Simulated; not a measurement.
```
C N H
1.0
     7.39800    0.00000    0.00000
    -3.69900    6.40686    0.00000
     0.00000    0.00000   13.00000
C N H
18 1 1
Direct
  0.00946 0.99412 0.07146
  0.22918 0.10411 0.07142
  0.00696 0.32505 0.07203
  0.23006 0.43579 0.07600
  0.00802 0.66252 0.07635
  0.23099 0.77309 0.07204
  0.34100 0.99290 0.07176
  0.56442 0.10402 0.07142
  0.33651 0.32491 0.07904
  0.56011 0.43071 0.10249
  0.34335 0.66234 0.07604
  0.56069 0.77324 0.07914
  0.67414 0.99403 0.07149
  0.89717 0.10525 0.07181
  0.67769 0.32421 0.07908
  0.89457 0.43561 0.07632
  0.67848 0.66742 0.10258
  0.90255 0.77393 0.07917
  0.62617 0.54893 0.20139
  0.49804 0.54890 0.23204
```

All numbers below come from DFT PBE, scalar-relativistic, plane waves, PAW.

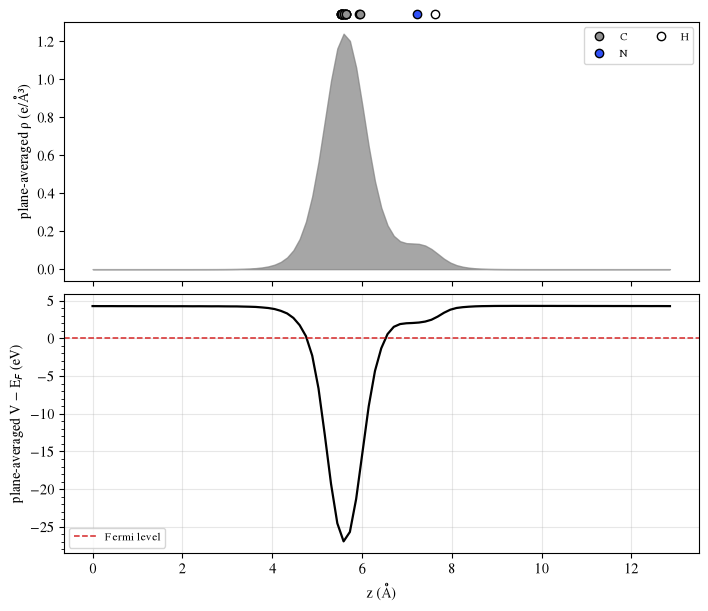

HC18N (slab). Plane average of the electrostatic potential energy of an electron and of the valence electron density across the slab. Circles mark the heights of the atoms.

> How far above the Fermi level of the calculation is the vacuum level?

4.3 eV.

> What are the slab's thickness and the vacuum gap?

The outermost nuclei are 2.1 Å apart, in 2 atomic planes; the rest of the cell's height, 10.9 Å, is vacuum.

Timing: the PBE relaxation behind this (20 atoms in its input) took 92 s (wall time) on one thread of Arm Neoverse V2, with a peak memory of 0.68 GiB. Launch command: `dft run input.yaml --threads 1 --pin off --max-ram 3072MiB --backend cpu --events-out ev --progress --plain --runs-dir out`. The host was shared, and the program was a development build.
